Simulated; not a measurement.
Band-structure calculation of Cs₂PdI₆ (part 2 of 2)

The same run, continued: Cs₂PdI₆ (P-31m, 9 atoms in the cell); DFT, r2SCAN+rVV10, plane waves, PAW, no spin polarisation; cutoff 500 eV, 6×6×6 k-mesh, Fermi–Dirac smearing of 0.03 eV. The structure was built on a prototype by a generator; it need not be a known phase. The geometry comes from this level: r2scan-rvv10.

### File rho_z.tsv, continued
```
1.573332	8.062461e-1
1.694358	7.258888e-1
1.815383	5.852088e-1
1.936409	4.242678e-1
2.057435	2.891625e-1
2.178460	2.063898e-1
2.299486	1.657924e-1
2.420511	1.429300e-1
2.541537	1.290455e-1
2.662562	1.246736e-1
2.783588	1.283872e-1
2.904614	1.370409e-1
3.025639	1.463486e-1
3.146665	1.529341e-1
3.267690	1.555512e-1
3.388716	1.552207e-1
3.509741	1.539368e-1
3.630767	1.533062e-1
3.751793	1.539368e-1
3.872818	1.552207e-1
3.993844	1.555512e-1
4.114869	1.529341e-1
4.235895	1.463486e-1
4.356920	1.370409e-1
4.477946	1.283872e-1
4.598972	1.246736e-1
4.719997	1.290455e-1
4.841023	1.429300e-1
4.962048	1.657924e-1
5.083074	2.063898e-1
5.204099	2.891625e-1
5.325125	4.242678e-1
5.446150	5.852088e-1
5.567176	7.258888e-1
5.688202	8.062461e-1
5.809227	8.051011e-1
5.930253	7.229733e-1
6.051278	5.822630e-1
6.172304	4.243879e-1
6.293329	2.961951e-1
6.414355	2.240459e-1
6.535381	1.998698e-1
6.656406	2.034196e-1
6.777432	2.247260e-1
6.898457	2.564168e-1
7.019483	2.894095e-1
7.140508	3.151601e-1
```

### File v_z.tsv
```
# z_ang	v_es[eV]	v_tot[eV]
# format = dft-planar-average/11
# xc	r2scan
# density_cutoff_ev	2500
# datasets	Cs=:simpson_from_first_knot:soft:shift=0	Pd=:simpson_from_first_knot:soft:shift=0	I=:simpson_from_first_knot:soft:shift=0
# lattice	8.363265695	0.000000003	0.000000000
# lattice	-4.181632850	7.242800549	0.000000000
# lattice	0.000000000	0.000000000	7.261533970
# sites	9
# site	55	4.181632847	2.414266852	3.630766985
# site	55	-0.000000002	4.828533701	3.630766985
# site	46	0.000000000	0.000000000	0.000000000
# site	53	-1.112358219	1.926660949	1.516588804
# site	53	3.069274628	5.316139602	1.516588804
# site	53	-3.069274632	5.316139600	5.744945166
# site	53	6.138549260	0.000000002	5.744945166
# site	53	1.112358217	1.926660950	5.744945166
# site	53	2.224716436	0.000000001	1.516588804
0.000000	6.168680e0	-3.917815e-1
0.121026	6.177768e0	-4.219778e-1
0.242051	6.186930e0	-5.571831e-1
0.363077	6.131095e0	-8.776263e-1
0.484102	5.909207e0	-1.392753e0
0.605128	5.511195e0	-2.047866e0
0.726153	5.060840e0	-2.765954e0
0.847179	4.695763e0	-3.411978e0
0.968205	4.479428e0	-3.921155e0
1.089230	4.426280e0	-4.208108e0
1.210256	4.514265e0	-4.285055e0
1.331281	4.653584e0	-4.271876e0
1.452307	4.730313e0	-4.260480e0
1.573332	4.666669e0	-4.328807e0
1.694358	4.463994e0	-4.465862e0
1.815383	4.203349e0	-4.580613e0
1.936409	4.005064e0	-4.557626e0
2.057435	3.975224e0	-4.341804e0
2.178460	4.169354e0	-3.887521e0
2.299486	4.566304e0	-3.275061e0
2.420511	5.045190e0	-2.610788e0
2.541537	5.381871e0	-2.122688e0
2.662562	5.401298e0	-1.984335e0
2.783588	5.146231e0	-2.162420e0
2.904614	4.784801e0	-2.477563e0
3.025639	4.433495e0	-2.792560e0
3.146665	4.137837e0	-3.083955e0
3.267690	3.908980e0	-3.299529e0
3.388716	3.745204e0	-3.478236e0
3.509741	3.645938e0	-3.633608e0
3.630767	3.612408e0	-3.703286e0
3.751793	3.645938e0	-3.633608e0
3.872818	3.745204e0	-3.478236e0
3.993844	3.908980e0	-3.299529e0
4.114869	4.137837e0	-3.083955e0
4.235895	4.433495e0	-2.792560e0
4.356920	4.784801e0	-2.477563e0
4.477946	5.146231e0	-2.162420e0
4.598972	5.401298e0	-1.984335e0
4.719997	5.381871e0	-2.122688e0
4.841023	5.045190e0	-2.610788e0
4.962048	4.566304e0	-3.275061e0
5.083074	4.169354e0	-3.887521e0
5.204099	3.975224e0	-4.341804e0
5.325125	4.005064e0	-4.557626e0
5.446150	4.203349e0	-4.580613e0
5.567176	4.463994e0	-4.465862e0
5.688202	4.666669e0	-4.328807e0
5.809227	4.730313e0	-4.260480e0
5.930253	4.653584e0	-4.271876e0
6.051278	4.514265e0	-4.285055e0
6.172304	4.426280e0	-4.208108e0
6.293329	4.479428e0	-3.921155e0
6.414355	4.695763e0	-3.411978e0
6.535381	5.060840e0	-2.765954e0
6.656406	5.511195e0	-2.047866e0
6.777432	5.909207e0	-1.392753e0
6.898457	6.131095e0	-8.776263e-1
7.019483	6.186930e0	-5.571831e-1
7.140508	6.177768e0	-4.219778e-1
```

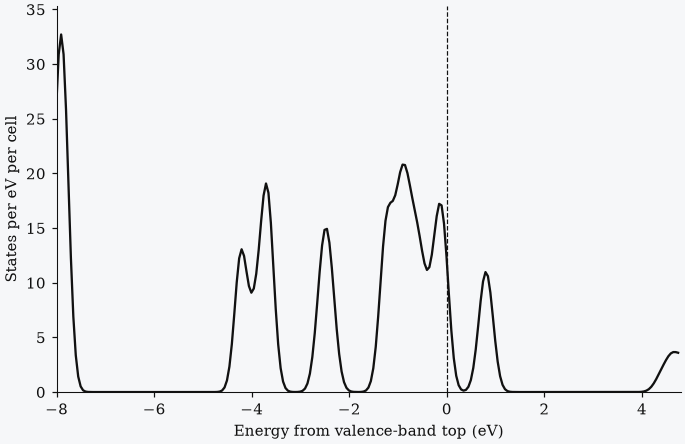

*Density of states (the curve is built from the levels of the k mesh with Gaussians 0.3 eV wide, which also blur the band edges), with energies from the valence-band top.*

There is a gap of 0.67 eV on the k-point mesh. Small ripples come from the finite k-point mesh.

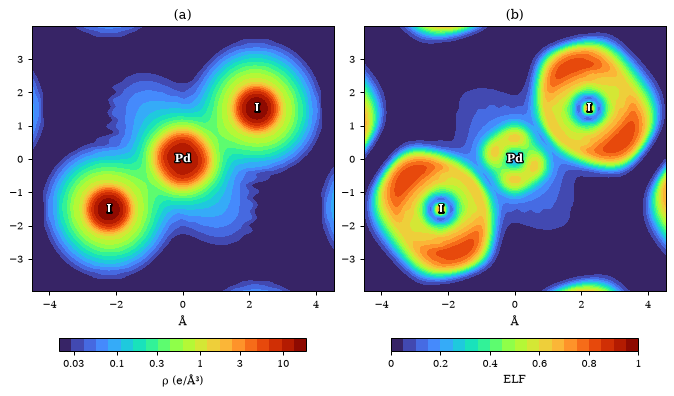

*(a) valence charge density (pseudo); (b) electron localisation function on the (010) plane of the conventional cell.*

Pd–I (2.69 Å): ρ at the midpoint is about 0.44 e/Å³; the ELF is about 0.55 at the midpoint. Away from the nuclei the density in this plane falls to 0.002 e/Å³ at its lowest. The strong features right at Pd lie inside the PAW spheres (semicore, d or f shells) and say nothing about bonding. The fields are those of the smooth PAW valence density.

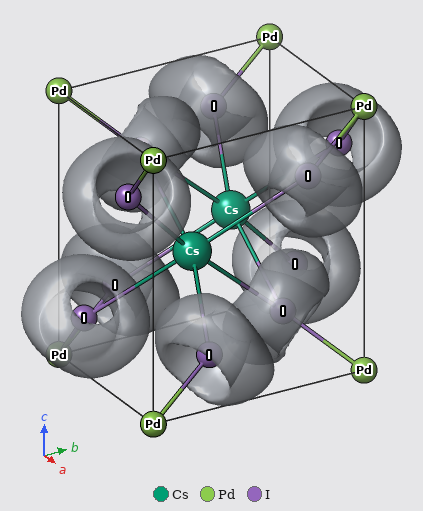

*Isosurface of the electron localisation function at 0.7 (grey), seen slightly off an axis. Only the valence region is drawn (cores and ρ < 0.01 e/Å³ removed). Sticks mark near contacts. The outline is the cell set on symmetry axes.*

Values along some short contacts: Pd–I (2.69 Å): the ELF is about 0.55 at the midpoint. Cs–I (3.76 Å): the ELF peaks at about 0.75 in the valence shell of I, 1.3 Å from its nucleus, and drops to about 0.05 between the two atoms (a largely ionic contact).

The run was set up as follows.

### Input
```yaml
crystal:
  lattice:
    - [8.3632656954, 3.1e-09, 0.0]
    - [-4.1816328503, 7.2428005493, 0.0]
    - [0.0, 0.0, 7.2615339698]
  atoms:
    - { symbol: Cs, position: [0.6666666667, 0.3333333333, 0.5] }
    - { symbol: Cs, position: [0.3333333333, 0.6666666667, 0.5] }
    - { symbol: Pd, position: [0.0, 0.0, 0.0] }
    - { symbol: I, position: [0.0, 0.2660104936, 0.2088524009] }
    - { symbol: I, position: [0.7339895064, 0.7339895064, 0.2088524009] }
    - { symbol: I, position: [0.0, 0.7339895064, 0.7911475991] }
    - { symbol: I, position: [0.7339895064, 0.0, 0.7911475991] }
    - { symbol: I, position: [0.2660104936, 0.2660104936, 0.7911475991] }
    - { symbol: I, position: [0.2660104936, 0.0, 0.2088524009] }
kpoints:
  mp_grid: { grid: [6, 6, 6] }
  band_path:
    path:
      - [0.0, 0.0, 0.0]
      - [0.5, 0.0, 0.0]
      - [0.3333333333, 0.3333333333, 0.0]
      - [0.0, 0.0, 0.5]
      - [0.5, 0.0, 0.5]
      - [0.3333333333, 0.3333333333, 0.5]
    npoints: 1
hamiltonian:
  xc: r2scan
  dispersion: rvv10
scf:
  occupations: { method: fermi_dirac, width: 0.03 }
  n_extra_bands: 6
output:
  forces: true
  stress: true
  eigenvalues: true
  write_density: true
  write_potential: true
  elf: true
  volumetric_format: npy
```

Run as:
```bash
dft run input.yaml --threads 4 --pin off --max-ram 4608MiB --backend cpu --events-out ev --progress --plain --runs-dir out
```

### Key numbers

| quantity | value |
| --- | --- |
| outcome | converged |
| space group (tolerance 0.01 Å) | P-31m (162) |
| electrons treated | 138 |
| free energy | −63513.4642 eV |
| Fermi energy | 3.511 eV |
| band gap | 0.67 eV |
| pressure | 0.00 GPa |
| largest force (length of the vector) | under 0.001 eV/Å |
| hardware | 4 threads of Arm Neoverse V2, 24 GiB of memory available, shared host |
| wall time | 67 s (CPU time 4.4 min) |
| peak memory | 3 GiB |

### Notes

Spin-orbit coupling is left out, which matters for I.
